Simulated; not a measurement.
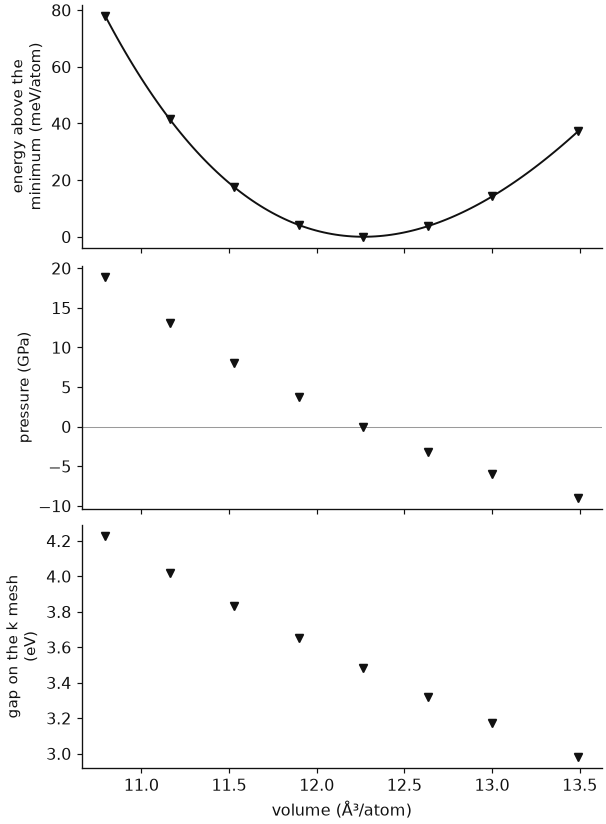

The figure shows the energy above the minimum, pressure and gap on the k mesh against volume for MgO, space group F-43m (No. 216) (cell built by us, not taken from a database).

Cell as given: a = 3.261 Å, b = 3.261 Å, c = 3.261 Å, α = 60.00°, β = 60.00°, γ = 60.00°; 2 atoms.

Computed with an electronic-structure code: third-order Birch-Murnaghan fit to density functional energies at scaled volumes of the given relaxed cell, shape and atoms relaxed at each volume (as far as symmetry leaves them free); energies count from the fitted minimum; plane waves with PAW datasets, Γ-centred k mesh. Level: PBE, no spin polarisation.

wave cutoff 420 eV; k mesh 8×8×8; occupations Gaussian; smearing width 0.02 eV.

Tabulate the plotted points.

```tsv
volume (Å³/atom)	energy above the minimum (meV/atom)	pressure (GPa)	gap on the k mesh (eV)
10.794	77.9	18.89	4.227
11.162	41.5	13.03	4.021
11.530	17.5	8.00	3.831
11.898	4.2	3.70	3.650
12.266	0.0	0.00	3.482
12.634	3.7	-3.18	3.322
13.002	14.3	-5.92	3.171
13.492	37.3	-8.98	2.982
```

Wall-clock times with 2 atoms in the input, where recorded: PBE single point (7 runs), 0.98 to 1.3 s each; PBE cell relaxation, 2.6 s. They ran on one thread of Arm Neoverse V1. This isn't a like-for-like benchmark. The hosts were shared, and the program was a development build.
